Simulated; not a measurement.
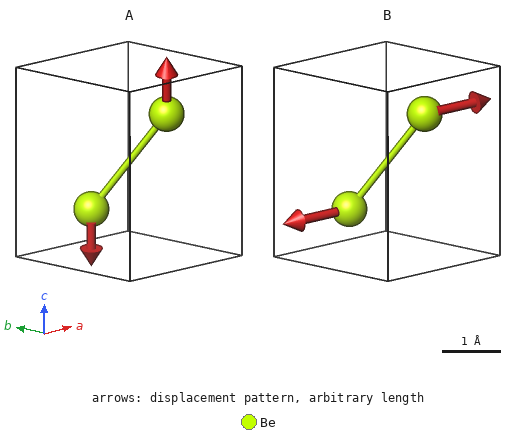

Modes of a crystal of Be (a generated structure), space group P6₃/mmc (No. 194), at the zone centre (one member of each degenerate set). The red arrows give the relative displacements of the atoms. Style: ball-and-stick. Shown: the cell of the calculation, from a free direction.

These are results of an electronic-structure code, DFT PBE, scalar-relativistic, plane waves, PAW, not measurements.

The frequencies depend somewhat on the k-mesh and the smearing.

Question: Which are infrared-active and which Raman-active?

Answer: A is B₁g, silent by symmetry (neither infrared- nor Raman-active) (690 cm⁻¹). B is E₂g, Raman-active by symmetry (467 cm⁻¹). The crystal has a centre of inversion, so no mode is both. In a metal the free carriers screen the infrared response.

Run time: the PBE phonon run behind this took 70 s (wall time) on one thread of Arm Neoverse N1, with a peak memory of 0.92 GiB. The host was shared, so the time is rough. The program was a development build.
